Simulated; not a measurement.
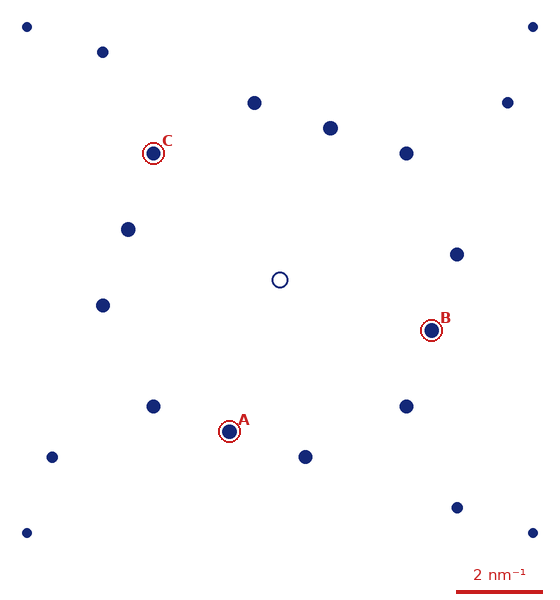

Simulated selected-area electron diffraction pattern (300 kV, kinematic approximation, thin crystal, B = 0.5 Å² for all atoms). The zone axis points towards the electron source and the pattern is seen from the source side.

Crystal: Ag, space group Pm-3n (No. 223), a = 5.34 Å. Structure: coordinates from a relaxation with DFT, revPBE, plane waves (420 eV) with PAW, scalar-relativistic; the starting structure was generated, so it need not be a known form of this composition.

Spot A is indexed -2 0 0 and spot B 0 -2 0.

**What are the indices of the remaining marked spot?**

C = −(1/2)A − B = 1 2 0 (d = 2.389 Å).

**Which zone axis is this?**

The cross product of A and B is parallel to [001]; every spot obeys hu + kv + lw = 0.

**What are the spacings of A and B and the angle between them?**

d(A) = 2.670 Å, d(B) = 2.670 Å, and the angle is 90.0°.

Timing: the revPBE relaxation behind this (8 atoms in its input) took 11 s of wall time on 4 threads of Intel Xeon 6975P-C (Granite Rapids), with a peak memory of 0.65 GiB. The host was shared, so the time is rough. The program was a development build.
